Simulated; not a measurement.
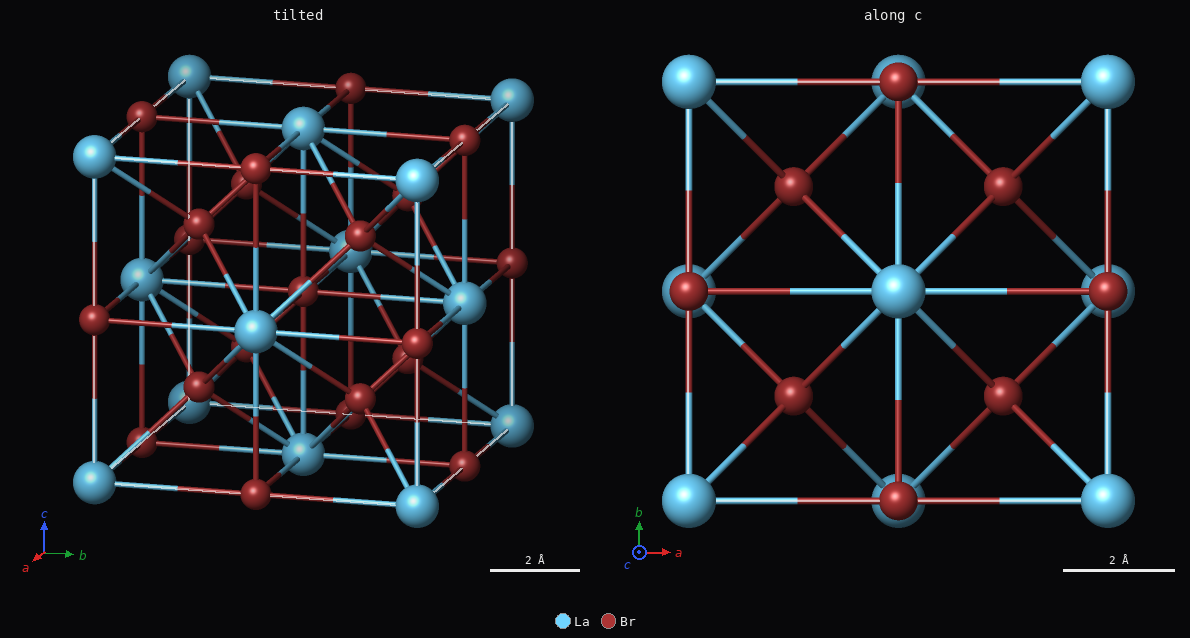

Crystal structure, ball-and-stick style, seen slightly off an axis and along the c axis. The frame is the conventional unit cell; atoms at its boundary are shown with their periodic copies. Cell: a = 7.58 Å, b = 7.58 Å, c = 7.58 Å, α = 90.00°, β = 90.00°, γ = 90.00°.

Source of the structure: a structure type filled with these elements by a generator (whether the compound takes this form wasn't checked). Earlier steps of the study may have refined or changed the cell and positions. It was run through an electronic-structure code as a DFT input.

Caption:

The formula is LaBr₃. The symmetry is that of Fm-3m (No. 225), on a face-centred cubic lattice. The structure type is D0₃ (BiF₃ or Fe₃Al type). It has 16 atoms to the cell (4 La, 12 Br). La bonds to 14 Br at about 3.3 to 3.8 Å. Br takes two kinds of site: 8c with four La in a tetrahedral arrangement at about 3.3 Å; 4b with six La in an octahedral arrangement at about 3.8 Å. The bonds build a three-dimensional framework.

Run with DFT PBE, scalar-relativistic, plane waves, PAW and these settings: a 420 eV plane-wave basis, k-points about 0.24 Å⁻¹ apart, Gaussian smearing of 0.02 eV, no spin polarisation.

Metal or not?

A semiconductor at this level, with a gap of 1.79 eV, direct.

What net charge does each kind of atom have (Bader)?

La +1.99 e; Br -0.68 to -0.64 e.

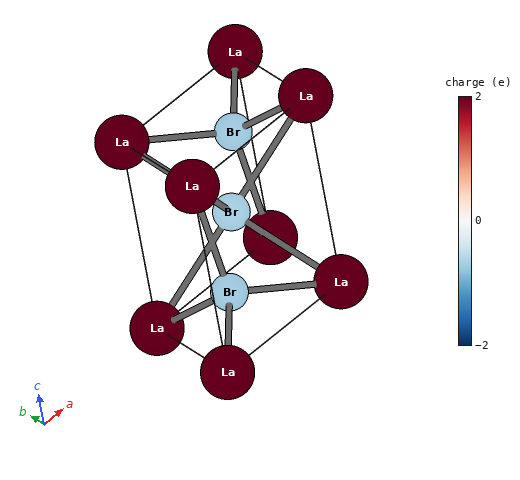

The atoms coloured by those charges. The run's cell of 4 atoms is drawn, so axes and origin can differ from the first picture.

Is the structure in equilibrium?

Yes. All forces vanish to within 0.01 eV/Å. The pressure is 0.0 GPa, close to zero.

The PBE single point behind this (4 atoms in its input) needed 18 s of wall time on one thread of Intel Xeon 6975P-C (Granite Rapids), with a peak memory of 0.46 GiB. Command: `dft run input.yaml --threads 1 --pin off --max-ram 2560MiB --backend cpu --events-out ev --progress --plain --runs-dir out`. The host was shared with other jobs. The program was a development build.
